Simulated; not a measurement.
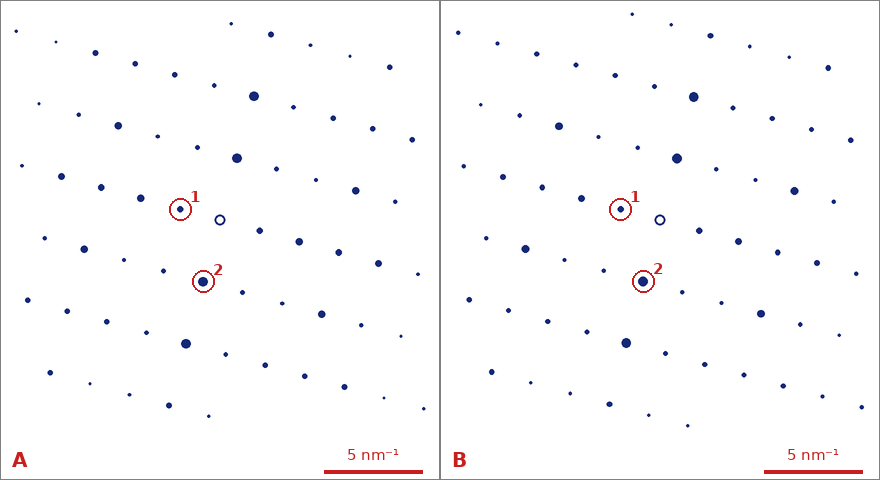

Kinematic electron diffraction patterns (200 kV, B = 0.5 Å², same scale) along [1-10] of the run's own cell, for the start and the end of one relaxation of Rb2HfF6 with DFT, PAW plane waves, r2scan. k mesh 5×5×5. The start is a generated model structure, and the relaxation ends in the nearest stationary point of its symmetry, not necessarily the ground state. Spot 1 is 0 0 -1 and spot 2 is 1 1 0 in both.

Start structure:

```
CELL_PARAMETERS angstrom
6.14677 0.00000 0.00000
-3.07338 5.32326 0.00000
0.00000 0.00000 4.80964
ATOMIC_POSITIONS crystal
F 0.16700 0.83300 0.20600
F 0.16700 0.33400 0.20600
F 0.66600 0.83300 0.20600
F 0.83300 0.16700 0.79400
F 0.33400 0.16700 0.79400
F 0.83300 0.66600 0.79400
Rb 0.33330 0.66670 0.69100
Rb 0.66670 0.33330 0.30900
Hf 0.00000 0.00000 0.00000
```

**Which pattern belongs to the start structure, and which to the relaxed one?**

B is the start: its cell gives d(1) = 4.810 Å, d(2) = 3.073 Å and an angle of 90.0°. A is the relaxed structure, with d(1) = 4.769 Å (-0.8 %), d(2) = 3.053 Å (-0.7 %) and 90.0°.

**Name reflections whose intensity changes strongly on relaxation.**

0 0 4 goes from 12 to 25 % of the strongest spot; 0 0 3 goes from 12 to 21 % of the strongest spot; 2 2 -3 goes from 4.8 to 8.9 % of the strongest spot.

**What did the relaxation do to the structure and the energy?**

The volume changed by -2.1 % to 17.11 Å³ an atom; with the mean shift removed, the atoms moved by up to 0.15 Å relative to the cell; the space group stayed P-3m1 (No. 164); the free energy fell by 37 meV an atom. Relaxed cell: a = 6.107 Å, b = 6.107 Å, c = 4.769 Å, α = 90.00°, β = 90.00°, γ = 120.00°.

Time and hardware: the run behind this (9 atoms in its input) took 79 s of wall time on 2 threads (processor not recorded). Command: `dft run input.yaml --threads 2 --pin off --max-ram 3584MiB --backend cpu --events-out ev --progress --plain --runs-dir out`. The program was a development build.
